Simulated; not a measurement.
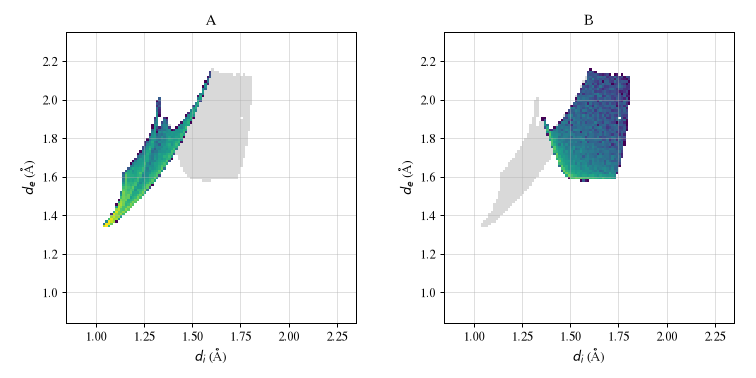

Fingerprint plots of the Hirshfeld surface computed for one Si₂ unit (covalently bonded non-metal atoms) in LuSi₂Ir₂ in space group I4/mmm, each panel colouring one kind of contact over the whole plot in grey. The kinds are Si···Ir, Si···Lu, in shuffled order.

The surface is where the fragment's share of the procrystal density (the sum of the densities of spherically averaged neutral Hartree-Fock atoms) equals one half. d_i and d_e are the distances from the surface to the nearest nucleus inside and outside. From Rb on the atoms have core potentials, so only their outer electrons count.

Origin of the cell: the geometry relaxed with DFT, PAW plane waves, r2scan; the starting structure was generated, so it need not be a known form of this composition.

Space group I4/mmm (No. 139). a = 4.042 Å, b = 4.042 Å, c = 9.805 Å, α = 90.00°, β = 90.00°, γ = 90.00°
```csv
atom,site,symmetry,x,y,z
Lu,2a,4/mmm,0.0000,0.0000,0.0000
Si,4e,4mm,0.0000,0.0000,0.3794
Ir,4d,-4m2,0.0000,0.5000,0.2500
```

**Which panel shows which contact, and what share of the surface does each take?**

A: Si···Ir, 63 % of the area, smallest d_i + d_e about 2.4 Å. B: Si···Lu, 37 % of the area, smallest d_i + d_e about 3.1 Å.

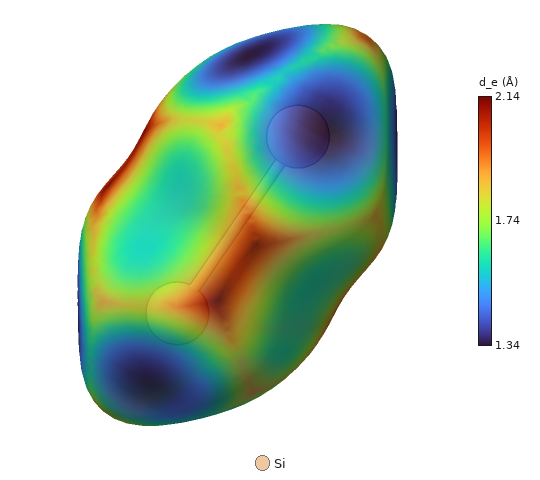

Hirshfeld surface computed for one Si₂ unit (covalently bonded non-metal atoms) in LuSi₂Ir₂ in space group I4/mmm, coloured by d_e.

Run time: the run behind this (5 atoms in its input) needed 1.7 min of wall time on 2 threads of Arm Neoverse V2, with a peak memory of 0.68 GiB. Launch command: `dft run input.yaml --threads 2 --pin off --max-ram 2560MiB --backend cpu --events-out ev --progress --plain --runs-dir out`. The host was shared, and the program was a development build.
